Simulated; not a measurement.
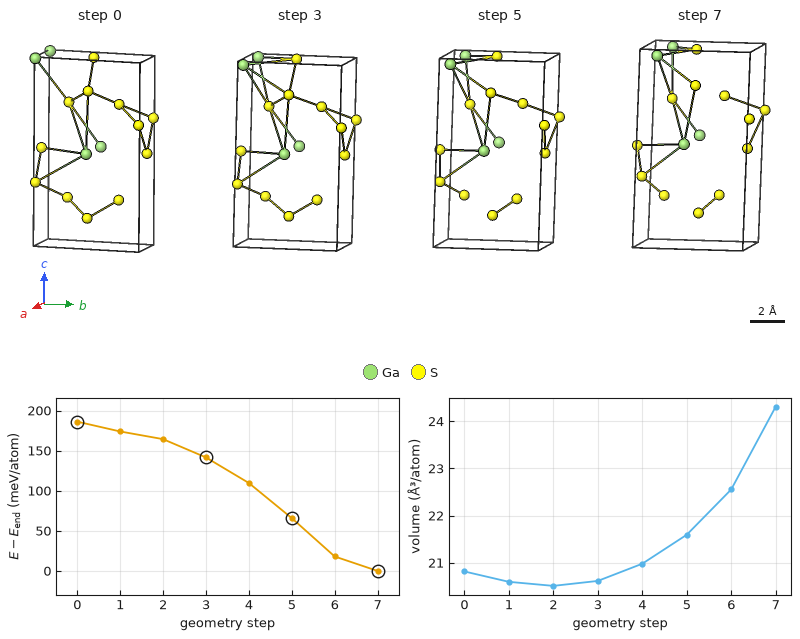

Frames of a relaxation of crystalline GaS5 (a generated structure, set up in P1) (coarse preliminary run), marked on the history of the run. Style: ball-and-stick. Shown: the cell of the calculation, slightly off an axis.

Theory: DFT PBE, scalar-relativistic, plane waves, PAW.

Input file:
```yaml
crystal:
  lattice:
    - [0.0395576358, 0.0073540084, -3.2770169139]
    - [3.3611647744, -5.7165178845, -0.0264912267]
    - [-10.0030857667, -5.6700939827, 0.129798948]
  atoms:
    - { symbol: Ga, position: [0.0013173756, 0.0081167824, 0.9934386933] }
    - { symbol: Ga, position: [0.004699656, 0.4945775017, 0.5030341031] }
    - { symbol: S, position: [-0.0122906981, 0.5081535457, 0.8354829869] }
    - { symbol: S, position: [-0.0248072565, 1.0119182706, 0.3373640697] }
    - { symbol: S, position: [0.005482438, -0.0091513763, 0.6703467003] }
    - { symbol: S, position: [-0.0173846641, 0.5058040029, 0.1628238773] }
    - { symbol: S, position: [0.4853092089, 0.2567181519, 0.7500822958] }
    - { symbol: S, position: [0.5303136348, 0.7402638224, 0.248923685] }
    - { symbol: S, position: [0.5303993428, 0.7393695984, 0.7550596175] }
    - { symbol: S, position: [0.5083427396, 0.251197225, 0.2475200038] }
    - { symbol: S, position: [0.4623654751, 0.4875331456, 0.9924127619] }
    - { symbol: S, position: [0.5262527479, 0.0054993297, 0.5035112054] }
basis:
  ecutwfc: 420
kpoints:
  mp_grid: { grid: [6, 4, 2] }
hamiltonian:
  xc: pbe
scf:
  occupations: { method: gaussian, width: 0.2 }
  lower_state_search: "off"
output:
  forces: true
  stress: true
  eigenvalues: true
relax:
  adjacent_minimum: "off"
  f_tol: 0.025
  max_steps: 60
  cell: { stress_tol: 0.25 }
```

Command:
```bash
dft run input.yaml --threads 1 --pin off --max-ram 2560MiB --backend cpu --events-out ev --progress --plain --runs-dir out
```

### Describe the path.

The run was cut off at its time limit before the relaxation converged, so the last structure is only a point on the way. Ga1 moves most relative to the cell: 1.13 Å roughly along [1 3 0]. Largest moves by element: Ga 1.13 Å, S 0.75 Å. Cell: a 3.277 → 3.499 Å (+6.8 %), b 6.631 → 6.933 Å (+4.5 %), c 11.499 → 12.058 Å (+4.9 %), α 90.9° → 87.8°, β 91.3° → 93.4°, γ 89.5° → 89.2°. Volume +16.8 %. Among the contacts that change: Ga1–S11 3.531 → 2.348 Å, S3–S7 2.525 → 3.511 Å, S4–S8 2.750 → 3.601 Å, Ga1–S11 (another image) 3.624 → 2.828 Å. New near contacts form, among them: Ga1–S11 (3.53 → 2.35 Å). Near contacts open, among them: S3–S11 (2.53 → 3.31 Å), S6–S11 (2.54 → 3.33 Å). Among the angles between lasting bonds that change: S9–S3–S11 82.2° → 113.9°, S10–S4–S12 88.3° → 114.7°, S8–S6–S8 83.5° → 104.3°. The space group stays P1 (No. 1). Over 7 geometry steps the energy falls by 186 meV per atom. Largest force component: 0.59 eV/Å at the start, 1.9 eV/Å at the end. Pressure: −0.50 GPa at the start and 3.55 GPa at the end. The run took 9.4 min on 1 thread of Intel(R) Xeon(R) Processor @ 2.50GHz (Skylake/Cascade Lake), with other jobs on the host, peak memory 0.61 GiB. From step 0 to 3: Ga1 moves most (0.33 Å), volume −1.0 %, energy −44.6 meV per atom. From step 3 to 5: Ga1 moves most (0.39 Å), volume +4.7 %, energy −75.7 meV per atom. From step 5 to 7: Ga1 moves most (0.38 Å), volume +12.6 %, energy −65.9 meV per atom.
